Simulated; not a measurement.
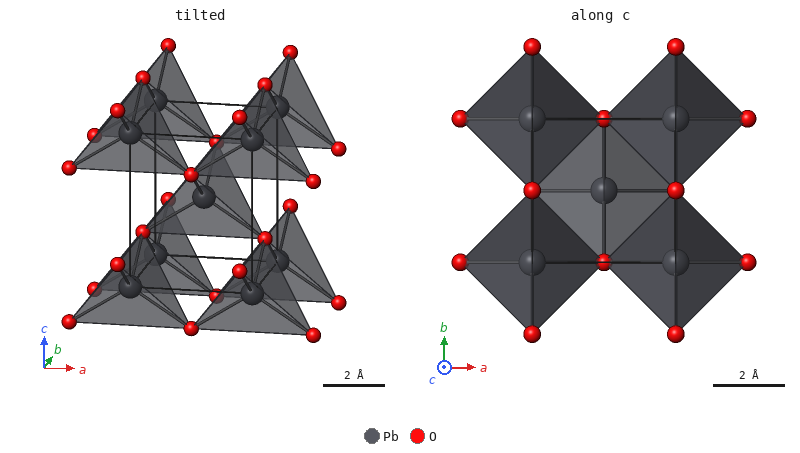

We look at a polyhedral model of the crystal slightly off an axis and along the c axis. The frame is the conventional unit cell; atoms at its boundary are shown with their periodic copies. A few atoms beyond the faces are included.

PbO, space group I-4m2 (No. 119), a = 4.089 Å, b = 4.089 Å, c = 5.234 Å, α = 90.00°, β = 90.00°, γ = 90.00°. The cell started as a structure type filled with these elements by a generator (whether the compound takes this form wasn't checked). The cell was then strained or its atoms displaced on purpose. It was run through an electronic-structure code as a DFT input.

This one geometry was computed with an electronic-structure code (DFT, plane waves, PAW) at three levels of theory: HSE06, r2SCAN and PBE. It was relaxed with r2SCAN and then strained.

> Which level gives the highest pressure at this volume, and what does that say about its equilibrium volume?

Highest: PBE (2.1 GPa), which points to the largest equilibrium volume. Lowest, with the smallest volume: HSE06 (0.1 GPa) and r2SCAN (-0.3 GPa). Levels within 0.5 GPa of each other can't be told apart.

> How does the band gap change with the level of theory?

PBE: a gap of 0.38 eV, indirect; r2SCAN: a gap of 0.56 eV, indirect; HSE06: a gap of 0.98 eV, indirect.

> Collect the results in a table.

| level | cutoff (eV) | k-mesh of the run's cell | gap (eV) | pressure (GPa) |
| --- | --- | --- | --- | --- |
| HSE06 | 420 | 6×6×6 | 0.98 | 0.1 |
| r2SCAN | 500 | 8×8×8 | 0.56 | -0.3 |
| PBE | 420 | 8×8×8 | 0.38 | 2.1 |

Gaps are taken on the k-mesh, the band path or extra points of each run.

Wall time of the runs with 2 atoms in the input: PBE single point, 2.4 s; r2SCAN single point, 4.9 s; HSE06 single point, 67 s. They ran on 4 threads of Arm Neoverse N1. Launch command: `dft run input.yaml --threads 4 --pin off --max-ram 3686MiB --backend cpu --events-out ev --progress --plain --runs-dir out`. The times give a sense of scale, and aren't a controlled comparison. The hosts were shared with other jobs. The program was a development build.
